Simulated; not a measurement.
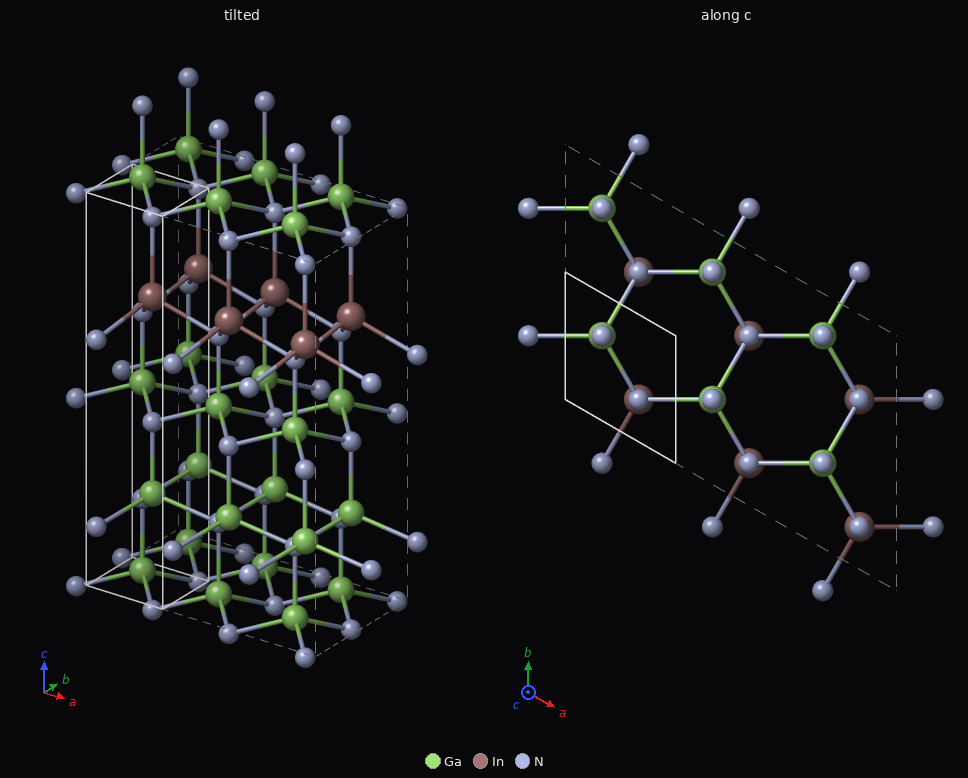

Drawn in the ball-and-stick manner and seen slightly off an axis and along the c axis. The solid frame is a single conventional unit cell within a 3×2×1 block. Some atoms of the next cells are drawn as well.

InGa3N4, space group P3m1 (No. 156), a = 3.27 Å, b = 3.27 Å, c = 10.72 Å, α = 90.00°, β = 90.00°, γ = 120.00°.

Results below were computed with an electronic-structure code, difference of finished runs, DFT, r2SCAN, plane waves, PAW; the settings were plane-wave cutoff 500 eV.

Does it come out as a metal, or with a gap?

Answer. A semiconductor at this level, with a gap of 1.07 eV.

The structure comes from a structure type filled with these elements by a generator (whether the compound takes this form wasn't checked). Earlier steps of the study, as a rule a relaxation of our own, may have changed the cell and positions, so they can lie some per cent off the listed ones. A calculation with the program used it as input.
